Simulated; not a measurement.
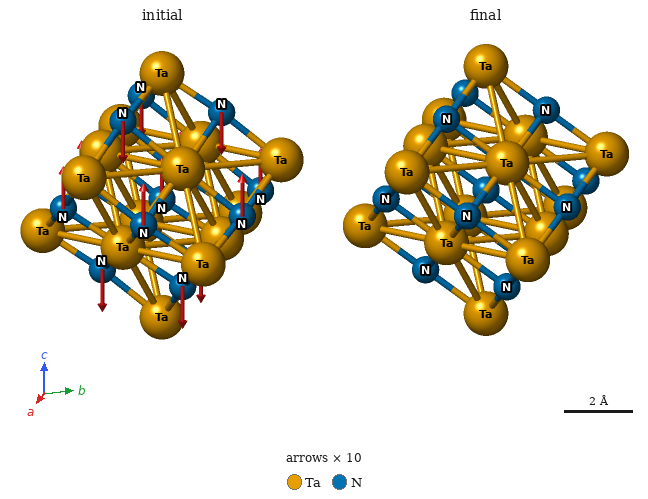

The structure of solid TaN (a generated structure, set up in R-3m) (coarse preliminary run) before (left) and after (right) a relaxation, at one scale. The red arrows give the displacements (the part carried along by the change of the cell is left out), 10 times their true length.

A ball-and-stick model of the atoms within 4.2 Å of the atom that moves most (axes of the conventional cell (3 times the calculation's cell)), seen slightly off an axis. Lengths and directions refer to the drawn axes.

Theory: DFT PBE, scalar-relativistic, plane waves, PAW. Settings: plane-wave cutoff 420 eV; k-point mesh 6 × 6 × 6; occupations gaussian; smearing width 0.1 eV; no spin polarisation; cell and atoms relaxed; force threshold 0.04 eV/Å; at most 70 steps.

**What changed between the two?**

The largest moves relative to the cell, 0.13 Å, are those of N atoms. Ta stays in place. The drawn cell changes as follows: a = b 3.103 → 3.144 Å (+1.3 %), c 14.889 → 15.106 Å (+1.5 %); the volume changes by +4.1 %. Some distances before and after: N–Ta 2.109 → 2.209 Å, N–Ta 2.255 → 2.209 Å, Ta–Ta 3.061 → 3.104 Å, Ta–Ta 3.103 → 3.144 Å. Among the angles between lasting bonds that change: Ta–N–Ta 174.5° → 180.0°, Ta–N–Ta 94.7° → 90.7°, Ta–N–Ta 87.0° → 90.7°. The space group, which depends on the tolerance, stays R-3m (No. 166). Over 4 accepted moves (6 points after the start) the energy falls by 76.8 meV per atom. Largest force component: 1.9 eV/Å at the start, under 0.0001 eV/Å at the end. Pressure: 17.77 GPa at the start and 0.01 GPa at the end. The SCF was repeated twice at an unchanged geometry on a basis and grid sized afresh for the cell, which shifted the energy by 1.6 meV per atom at most. The run took 14 s on 1 thread of Arm Neoverse V1 (shared host), peak memory 0.33 GiB.
